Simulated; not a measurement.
# Zr₃Si: what the fields show

Input file:

```
crystal:
  lattice:
    - [0.0, 3.4172329846, 3.4172329846]
    - [3.4172329846, 0.0, 3.4172329846]
    - [3.4172329846, 3.4172329846, 0.0]
  atoms:
    - { symbol: Zr, position: [0.25, 0.25, 0.25], spin: 0.25 }
    - { symbol: Zr, position: [0.75, 0.75, 0.75], spin: 0.25 }
    - { symbol: Zr, position: [0.5, 0.5, 0.5], spin: 0.65 }
    - { symbol: Si, position: [0.0, 0.0, 0.0] }
basis:
  ecutwfc: 420
kpoints:
  mp_grid: { grid: [12, 12, 12] }
hamiltonian:
  xc: pbe
scf:
  occupations: { method: gaussian, width: 0.1 }
output:
  forces: true
  stress: true
  eigenvalues: true
  populations: true
  write_density: true
  write_potential: true
  elf: true
  volumetric_format: npy
magnetization:
  spin_polarized: true
relax:
  adjacent_minimum: "off"
  f_tol: 0.01
  max_steps: 80
  cell: { stress_tol: 0.05 }
```

Launched as:

```sh
dft run input.yaml --threads 1 --pin off --max-ram 2560MiB --backend cpu --events-out ev --progress --plain --runs-dir out
```

Below, planes, directions and counts refer to the conventional cell (a = 6.83 Å, b = 6.83 Å, c = 6.83 Å, α = 90.00°, β = 90.00°, γ = 90.00°).

Space group Fm-3m; a structure generated by program, which may or may not match a known phase; spin-polarised.

All numbers below come from DFT PBE, scalar-relativistic, plane waves, PAW.

Core electrons are frozen (PAW), and the valence fields are smoothed inside the atomic spheres.

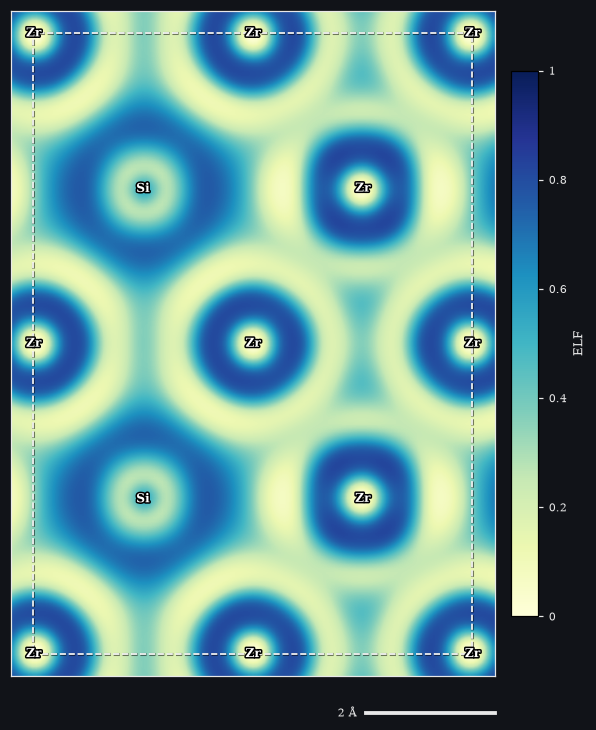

Figure 1. ELF on the (011) plane of the conventional cell.

**Read the bonding off the picture.**

Atoms in the plane: Zr and Si.
Zr–Zr (2.96 Å): the ELF is about 0.25 at the midpoint: no localised pair shows between them.
Zr–Si (2.96 Å): the ELF peaks at about 0.70 in the valence shell of Si, 1.0 Å from its nucleus, and is about 0.25 at the midpoint.
Zr–Si (3.41 Å): the ELF peaks at about 0.75 in the valence shell of Si, 1.0 Å from its nucleus, and is about 0.35 at the midpoint.
The features right at Zr lie inside the PAW spheres, where the map follows smoothed inner orbitals and isn't to be read closely.

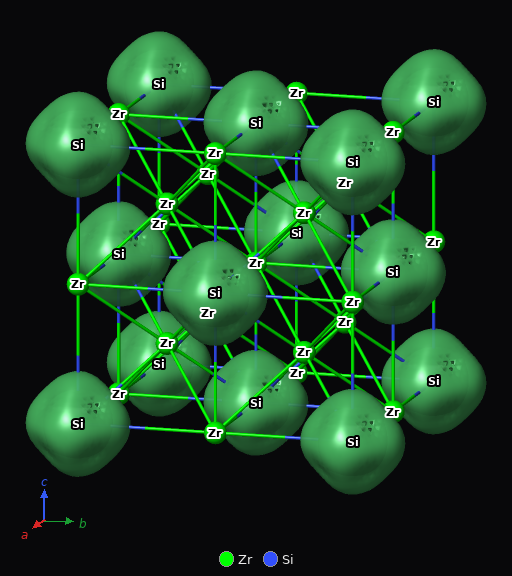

Figure 2. Isosurface of the ELF at 0.7 (green), seen slightly off an axis. Only the valence region is drawn (cores and ρ < 0.01 e/Å³ removed). Sticks mark near contacts.

**Describe the localisation domains.**

The ELF exceeds this value in four regions wrapped around Si (the valence shell of each), counted in one cell of 16 atoms. Regions shared between cells count once.

**Does the calculation give a band gap?**

It has no gap at the Fermi level at this level of theory.

The PBE cell relaxation behind this (4 atoms in its input) needed 3.2 min on one thread of AMD EPYC (Zen 3), with a peak memory of 0.58 GiB. The host was shared, and the program was a development build.
